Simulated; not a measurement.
System: rocksalt CaS, space group Fm-3m (No. 225), 2 atoms in the primitive cell, relaxed with r2SCAN; cubic a = 5.696 Å. Starting point: PBE, built-in PAW set, no spin polarisation, no spin-orbit coupling, 4×4×4 k mesh, 420 eV cutoff, fixed occupations. Many-body step: G0W0 with empty bands 75, screening cutoff 80 eV and frequency treatment contour deformation.

In PBE the smallest gap over these k points is 2.36 eV, with direct gaps of 3.16 eV at X, 4.15 eV at Γ and 6.36 eV at L.

Q: What does G0W0 give?

A: Over the k points that were corrected, the smallest gap goes from 2.36 eV in PBE (Γ to X) to 3.95 eV in G0W0 (Γ to X), a change of +1.59 eV (+68 %). Counted from the valence top, the lowest empty level moves by +1.59 eV at X, +1.15 eV at Γ and +1.10 eV at L; over the 6 points that were corrected the shifts run from +1.10 to +2.04 eV: a spread of 0.94 eV on a mean of 1.56 eV, so one scissor shift doesn't describe this level. Only two empty levels a point were corrected, so a higher one could drop under them. The top filled level also moves against the valence top, by −0.12 eV at W. The quasiparticle weight (renormalisation factor) lies between 0.75 and 0.80 for the top filled and first empty levels.

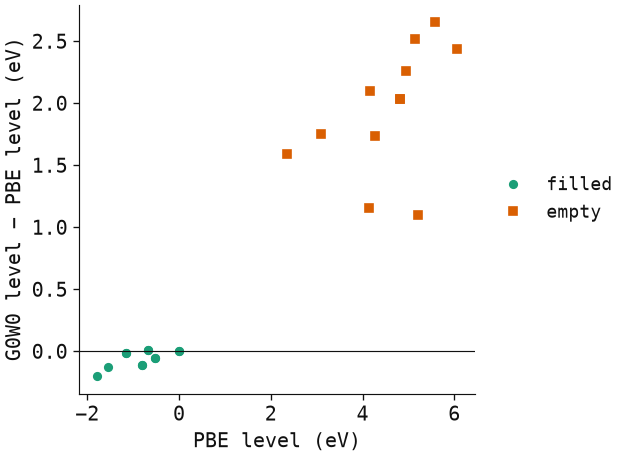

Change of each level from PBE to G0W0 against its PBE energy, both sets counted from their own valence top.

| k point | PBE direct gap (eV) | G0W0 direct gap (eV) |
| --- | --- | --- |
| X | 3.16 | 4.87 |
| Γ | 4.15 | 5.30 |
| L | 6.36 | 7.48 |

The k mesh is coarse (spacing up to 0.48 Å⁻¹), so the values aren't converged. Bands, cutoffs and mesh are finite, so these values aren't at the basis limit.

Time and hardware: the run behind this (2 atoms in its input) took 3.5 s on 2 threads of Arm Neoverse V1. Launch command: `dft run input.yaml --threads 2 --pin off --max-ram 3686MiB --backend cpu --events-out ev --progress --plain --runs-dir out`. The host was shared, so the time is rough. The program was a development build.
